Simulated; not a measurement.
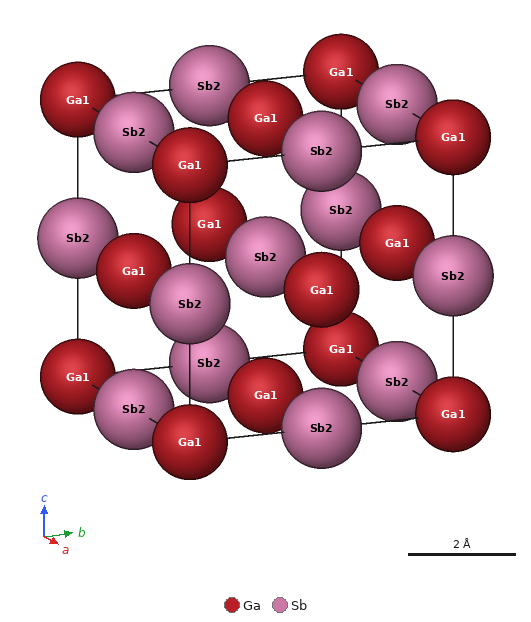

Fig. 1: The structure (spheres-only view of the cell 4 times as large as that of the calculation, set on its symmetry axes, seen slightly off an axis; atoms are numbered from 1 in the order of the input). An atom can appear more than once, as a periodic image.

**GaSb: a changed input and its effect**

System: GaSb (Fm-3m, 2 atoms in the cell).
Method of run A: DFT LDA, scalar-relativistic, plane waves, PAW, no spin polarisation.

Text and figures count atoms from 1; the logs count them from 0 in places.

### The input, run A
```yaml
crystal:
  lattice:
    - [0.0, 2.6941, 2.6941]
    - [2.6941, 0.0, 2.6941]
    - [2.6941, 2.6941, 0.0]
  atoms:
    - { symbol: Ga, position: [0.0, 0.0, 0.0] }
    - { symbol: Sb, position: [0.5, 0.5, 0.5] }
basis:
  ecutwfc: 420
kpoints:
  mp_grid: { grid: [14, 14, 14] }
hamiltonian:
  xc: lda
scf:
  occupations: { method: fermi_dirac, width: 0.15 }
output:
  forces: true
  stress: true
  eigenvalues: true
```

Launched with:
```bash
dft run input.yaml --threads 1 --pin off --max-ram 1228MiB --backend cpu --events-out ev --progress --plain --runs-dir out
```

Hardware: 1 thread of Arm Neoverse N1, 54 GiB of memory available, shared host.

### Output, shortened to warnings, some set-up lines, iterations and results (run A)
```
Basis set: ecut = 420 eV, 749 PW (Γ)
Symmetry: 48 space group operations
k-points: 104 of 2744
Initial density: superposition of atomic densities (neutral atoms: chi_scale 0, normalization atom), corrected by the library's trained network
[...]
SCF iter   1: F=—  HF=-10042.568376 eV  |F-HF|=—  |Δ(HF+E_count)|=         —  Δρ=7.86e-3  dr2=8.54e-3  ethr=1.77e-3  ⟨swp⟩=5.1  Hψ=8872  notcnv=0
SCF iter   2: F=—  HF=-10042.564808 eV  |F-HF|=—  |Δ(HF+E_count)|=   3.57e-3  Δρ=4.16e-3  dr2=2.72e-3  ethr=3.05e-5  ⟨swp⟩=2.1  Hψ=3325  notcnv=0
SCF iter   3: F=—  HF=-10042.564125 eV  |F-HF|=—  |Δ(HF+E_count)|=   6.83e-4  Δρ=7.64e-4  dr2=1.13e-4  ethr=9.70e-6  ⟨swp⟩=2.2  Hψ=3233  notcnv=0
SCF iter   4: F=—  HF=-10042.564021 eV  |F-HF|=—  |Δ(HF+E_count)|=   1.04e-4  Δρ=3.09e-4  dr2=4.77e-5  ethr=4.05e-7  ⟨swp⟩=2.0  Hψ=2774  notcnv=0
SCF iter   5: F=—  HF=-10042.564001 eV  |F-HF|=—  |Δ(HF+E_count)|=   1.99e-5  Δρ=1.17e-4  dr2=5.02e-6  ethr=1.70e-7  ⟨swp⟩=2.0  Hψ=2824  notcnv=0
SCF iter   6: F=—  HF=-10042.564000 eV  |F-HF|=—  |Δ(HF+E_count)|=   1.67e-6  Δρ=2.89e-5  dr2=5.18e-7  ethr=1.79e-8  ⟨swp⟩=2.0  Hψ=2395  notcnv=0
SCF iter   7: F=-10042.563999 eV  HF=-10042.563999 eV  |F-HF|=3.65e-8  |Δ(HF+E_count)|=   1.19e-7  Δρ=1.15e-5  dr2=2.99e-8  ethr=3.57e-10  ⟨swp⟩=6.0  Hψ=9082  notcnv=0
SCF 1 converged in 7 iterations: F = -10042.563999 eV  dr2 = 2.99e-8
SCF converged after 7 iterations
Free energy (F): -10042.563999 eV
Harris-Foulkes:  -10042.563999 eV  (|F-HF|=3.65e-8)
Internal energy: -10042.500941 eV  (E = F + TS)
E sigma→0 (E₀):  -10042.532470 eV
Entropy (-TS):   -0.063059 eV (-31.529 meV/atom)
Fermi energy:    12.821319 eV
--- Per-component energies (eV) ---
  E_band       = -125.896388
  E_kinetic    = 330.385649
  E_local      = -3093.474152  (includes V_loc(G=0)·N_el)
  E_nonlocal   = 792.183277
  E_hartree    = 1455.718364
  E_xc         = -210.395460
  E_vxc        = -160.624628  (∫ρ·V_xc dr)
  E_paw        = -6337.521516  (= ΣΔE_a)
  E_vpaw       = -905.811515  (= ΣTr[D̂ρ^β])
  E_aug_tail   = -0.000147  (compensation charges beyond the density's cutoff)
  E_ewald      = -2981.684260
  E_core_change = 2.287303  (= ΣΔE_core)
  E_smearing   = -0.063059  (= −TS)
  E_closure    = 0.000000  (closes the sum)
  Σ components = -10042.563999   (vs F -10042.563999, Δ=0.00e0)
--- Forces (eV/Å), atoms counted from 1 ---
  atom   1  Ga     0.00000000    -0.00000000     0.00000000
  atom   2  Sb     0.00000000    -0.00000000     0.00000000
  max |Σ_I F_I| component: 6.41e-29 eV/Å
--- Stress (GPa, compression-positive) ---
       13.673058      -0.000000       0.000000
       -0.000000      13.673058      -0.000000
       -0.000000       0.000000      13.673058
  P = ⅓ Tr σ = 13.6731 GPa (136.731 kbar)
```

For run B the input was changed thus:
```diff
+  max_iter: 80
+magnetization:
+  spin_polarized: true
+  initial_magnetization: 15
```

Predict how the results change.

The energy is the same within 0.01 meV per atom. With spin allowed, the absolute moment of the cell comes to 0.00 μB. The SCF takes 15 iterations against 7. On the same kind of shared host run B took about 4.4 times as long. The two runs start from different initial densities, which also moves the count.

### Output, shortened to warnings, some set-up lines, iterations and results (run B)
```
WARN: the starting moments were not kept: the SCF closed with an absolute magnetisation of 2.1e-6 μB, where they sum to 15 μB in size (2 sites). That is at most 0.1 of that sum. Measured as dr2_m measures the in/out step, that magnetisation stands 4.0e-13 eV from none, at or under the dr2_threshold of 1.0e-7 eV: it is no larger than a step whose dr2_m would equal this threshold. The system may …
Basis set: ecut = 420 eV, 749 PW (Γ)
Symmetry: 48 space group operations
k-points: 104 of 2744
Initial density: superposition of atomic densities (chi_scale 0.1, normalization cell)
[...]
SCF iter   1: F=—  HF=-9922.173039 eV  |F-HF|=—  |Δ(HF+E_count)|=         —  Δρ=6.29e-1 (↑6.29e-1 ↓3.68e-1)  dr2=1.24e2  dr2_m=5.13e1  M=15.000 μB ∫|m|=15.000 μB  β_m=1.00  …
SCF iter   2: F=—  HF=-10023.587499 eV  |F-HF|=—  |Δ(HF+E_count)|=         —  Δρ=5.07e-1 (↑2.84e-1 ↓5.07e-1)  dr2=1.29e1  dr2_m=5.52e1  M=1.743 μB ∫|m|=1.743 μB  β_m=0.30  …
SCF iter   3: F=—  HF=-10030.674364 eV  |F-HF|=—  |Δ(HF+E_count)|=    7.09e0  Δρ=3.39e-1 (↑2.13e-1 ↓3.39e-1)  dr2=4.12e0  dr2_m=2.69e1  M=1.208 μB ∫|m|=1.208 μB  β_m=0.30  …
SCF iter   4: F=—  HF=-10036.436525 eV  |F-HF|=—  |Δ(HF+E_count)|=    5.76e0  Δρ=1.98e-1 (↑1.87e-1 ↓1.98e-1)  dr2=6.67e-2  dr2_m=1.33e1  M=0.869 μB ∫|m|=0.869 μB  β_m=0.30  …
SCF iter   5: F=—  HF=-10039.481410 eV  |F-HF|=—  |Δ(HF+E_count)|=    3.04e0  Δρ=1.46e-1 (↑1.27e-1 ↓1.46e-1)  dr2=1.41e-1  dr2_m=6.67e0  M=0.671 μB ∫|m|=0.671 μB  β_m=0.30  …
[... 6 lines ...]
SCF iter  12: F=—  HF=-10042.563997 eV  |F-HF|=—  |Δ(HF+E_count)|=   1.67e-4  Δρ=7.10e-5 (↑6.92e-5 ↓7.10e-5)  dr2=9.75e-7  dr2_m=1.30e-6  M=0.001 μB ∫|m|=0.001 μB  β_m=0.92  …
SCF iter  13: F=—  HF=-10042.563999 eV  |F-HF|=—  |Δ(HF+E_count)|=   2.81e-6  Δρ=8.04e-6 (↑6.44e-6 ↓8.04e-6)  dr2=7.10e-8  dr2_m=4.41e-9  M=0.000 μB ∫|m|=0.000 μB  β_m=0.96  …
SCF iter  14: F=—  HF=-10042.563999 eV  |F-HF|=—  |Δ(HF+E_count)|=   3.45e-8  Δρ=2.60e-6 (↑2.56e-6 ↓2.60e-6)  dr2=1.38e-8  dr2_m=4.83e-11  M=0.000 μB ∫|m|=0.000 μB  β_m=0.98  …
SCF iter  15: F=-10042.563999 eV  HF=-10042.563999 eV  |F-HF|=3.58e-10  |Δ(HF+E_count)|=  3.57e-10  Δρ=8.00e-7 (↑8.00e-7 ↓7.47e-7)  dr2=8.02e-10  dr2_m=7.58e-12  M=-0.000 μB …
SCF 1 converged in 15 iterations: F = -10042.563999 eV  dr2 = 8.02e-10
WARN: the starting moments were not kept: the SCF closed with an absolute magnetisation of 2.1e-6 μB, where they sum to 15 μB in size (2 sites). That is at most 0.1 of that sum. Measured as dr2_m measures the in/out step, that magnetisation stands 4.0e-13 eV from none, at or under the dr2_threshold …
SCF converged after 15 iterations
Magnetization: -0.0000 μB (14.0000 up, 14.0000 down)
Absolute magnetization: 0.0000 μB (∫|ρ↑−ρ↓|, with the PAW one-centre terms)
Spin contamination: 0.0000 ħ² per cell (⟨S²⟩ above its minimum at these occupations)
Per-site moments (μB) at R_I (Å): [(-3.1359402853732434e-7, 1.1113162500000002), (-7.367270004777094e-7, 1.1113162500000002)]
Free energy (F): -10042.563999 eV
Harris-Foulkes:  -10042.563999 eV  (|F-HF|=3.58e-10)
Internal energy: -10042.500941 eV  (E = F + TS)
E sigma→0 (E₀):  -10042.532470 eV
Entropy (-TS):   -0.063059 eV (-31.529 meV/atom)
Fermi energy:    12.821321 eV
--- Per-component energies (eV) ---
  E_band       = -125.900529
  E_kinetic    = 330.384756
  E_local      = -3093.479183  (includes V_loc(G=0)·N_el)
  E_nonlocal   = 792.183637
  E_hartree    = 1455.722991
  E_xc         = -210.395180
  E_vxc        = -160.624254  (∫ρ·V_xc dr)
  E_paw        = -6337.520859  (= ΣΔE_a)
  E_vpaw       = -905.811065  (= ΣTr[D̂ρ^β])
[...]
```

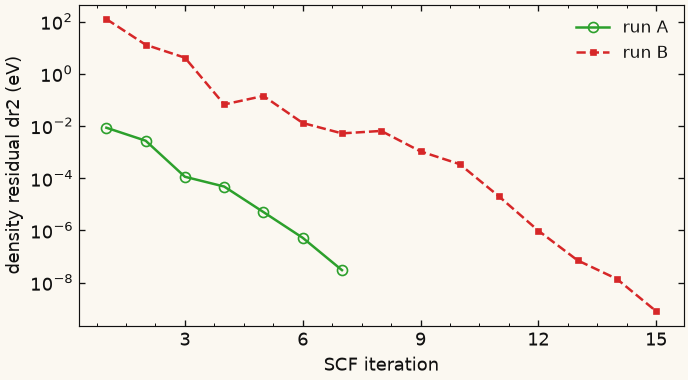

Fig. 2: Convergence of the two runs: density residual dr2 against the SCF iteration. Run A takes 7 iterations in all, and run B takes 15.

### The two runs side by side

| quantity | run A | run B |
| --- | --- | --- |
| outcome | converged | converged |
| free energy per atom (eV) | −5021.2820 | −5021.2820 |
| energy per atom, smearing taken to zero (eV) | −5021.2662 | −5021.2662 |
| gap on the mesh (eV) | 0.00 | 0.00 |
| pressure (GPa) | 13.67 | 13.67 |
| largest force (eV/Å) | 0.000 | 0.000 |
| SCF iterations | 7 | 15 |
| irreducible k-points | 104 | 104 |
| plane waves at Γ | 749 | 749 |
| net moment of the cell (μB) | – | 0.00 |
| absolute moment of the cell (μB) | – | 0.00 |
| wall time (shared host) | 7.8 s | 35 s |

For both runs: Results are sensitive to the k-point mesh. For run A: The cell is under a pressure of 13.7 GPa at this level, so it is not at its volume of zero pressure. For run B: A setting was made wrong on purpose: a spin that needn't suit the system (`magnetization`). It hardly changed the energy here: the run converged to that of the sound run within 1 meV per atom. Warnings: starting moments were lost or changed.
